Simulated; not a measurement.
```
CELL_PARAMETERS angstrom
2.75102 0.00000 0.00000
-1.37551 2.38245 0.00000
0.00000 0.00000 9.12846
ATOMIC_POSITIONS crystal
Fe 0.66667 0.33333 0.50000
Pt 0.66667 0.33333 0.00000
Pt 0.33333 0.66667 0.73123
Pt 0.33333 0.66667 0.26877
```

Space group P-6m2; a structure generated by program, which may or may not match a known phase; spin-polarised.

Theory: DFT PBE, scalar-relativistic, plane waves, PAW.

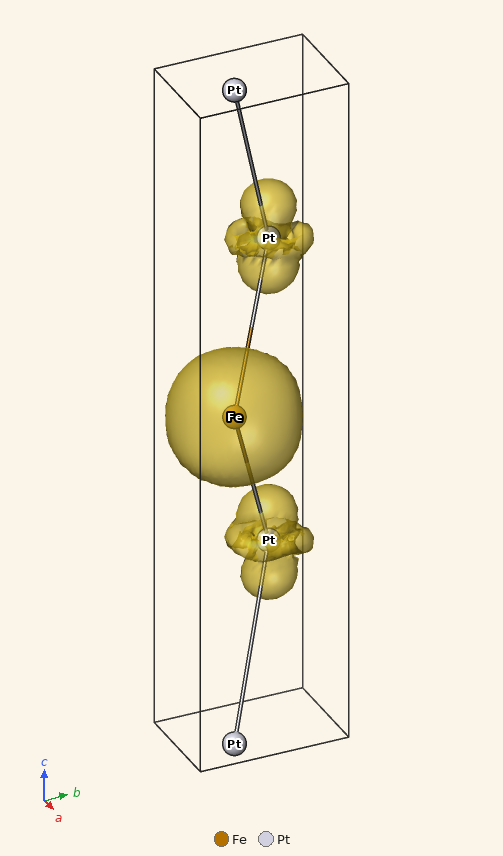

FePt$_{3}$. Isosurface of the spin density at +0.1 e/Å³ (yellow), seen slightly off an axis. Sticks mark near contacts.

Core electrons are frozen (PAW), and the valence fields are smoothed inside the atomic spheres.

**Which atoms carry the moments, and with what signs?**

The largest spin moments sit on Fe: +3.0 μB in one cell of 4 atoms, with smaller moments on other sites: Pt (up to +0.29 μB): parallel main moments, as they must be, since the calculation's own cell holds one magnetic site. The cell of the calculation (4 atoms) carries 3.7 μB of net spin moment.

Cost: the PBE cell relaxation behind this (4 atoms in its input) took 64 s (wall time) on 4 threads of Intel Xeon 6975P-C (Granite Rapids), with a peak memory of 0.89 GiB. The host was shared, and the program was a development build.
